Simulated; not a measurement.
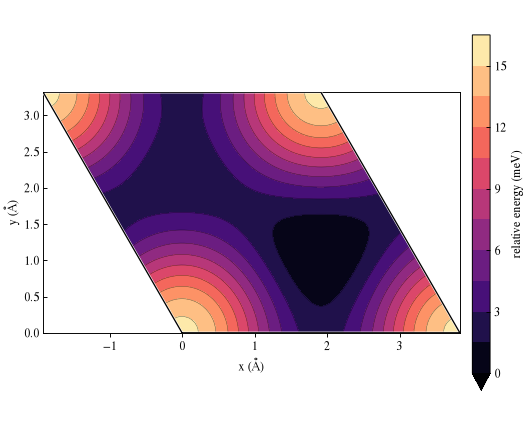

CO on a two-dimensional sheet of Te₂Pt of the 1H type (12 atoms of substrate and one adsorbate in a 2 × 2 cell). CO (O end down) is moved over the surface cell at a fixed height above a rigid substrate; the origin of the map has the adsorbate above Te5; the height is held at 3.70 Å. Places are given modulo a cell vector. The map is drawn in real space over the plane of the surface. Grid: 6 × 6 points; 10 points were computed and 26 follow by symmetry. Places are given in fractions of the 1 × 1 surface cell. Energies: meV, counted from the lowest grid point. At a fixed height the lowest place need not be the adsorption site. Level of theory: DFT PBE+D3(BJ), scalar-relativistic, plane waves, PAW. Settings: cutoff 420 eV, k-mesh 6×6×1, gaussian smearing 0.1 eV, no spin polarisation.

In the figure: filled contours, the outline of one cell of the plane. Between grid points the surface is interpolated.

The lowest grid point is at a threefold hollow over a second-layer Pt atom, (4/6, 2/6) of the cell vectors. There is a further well near a threefold hollow, (2/6, 4/6) of the cell vectors (1.8 meV above the lowest at that grid point). The highest grid point, the top site over a surface Te atom, (0/6, 0/6) of the cell vectors, lies 15.5 meV above the lowest. On the interpolated surface the easiest way out of the lowest well to the well at a threefold hollow, (2/6, 4/6) of the cell vectors passes a barrier of about 2.4 meV.

The scan is repeated with another setting: the height is held at 3.10 Å; all else is set up alike.

**What will the new map look like?**

The lowest place stays at a threefold hollow over a second-layer Pt atom, (4/6, 2/6) of the cell vectors. The span from the lowest to the highest grid point grows from 15.5 to 113.4 meV. The easiest pass out of the lowest well goes from about 2.4 to about 13 meV on the interpolated surfaces. Higher wells of the new map: a threefold hollow, (2/6, 4/6) of the cell vectors, 6.7 meV up (that grid point lay 1.8 meV up before).

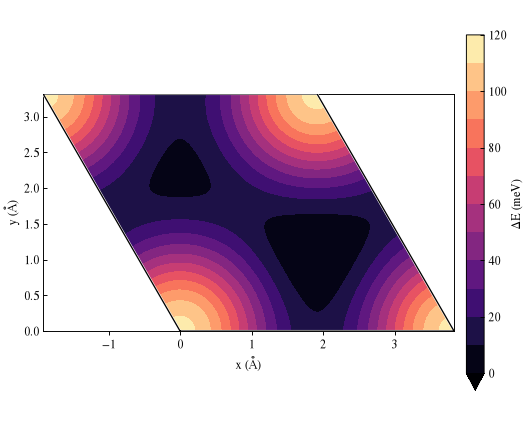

The map after the change, on a colour scale of its own. Drawn: filled contours, the outline of one cell of the plane. Between grid points the surface is interpolated.

PAW datasets: the set soft_1.

Of two timed runs behind this (inputs of 14 atoms), the shorter needed 6.3 min of wall time and the longer 22 min, on 2 threads of AMD EPYC 9R45 (Zen 5) or Arm Neoverse V1. Launch command: `dft run input.yaml --threads 2 --pin off --max-ram 6144MiB --backend cpu --events-out ev --progress --plain --runs-dir out`. The hosts were shared, and the program was a development build.
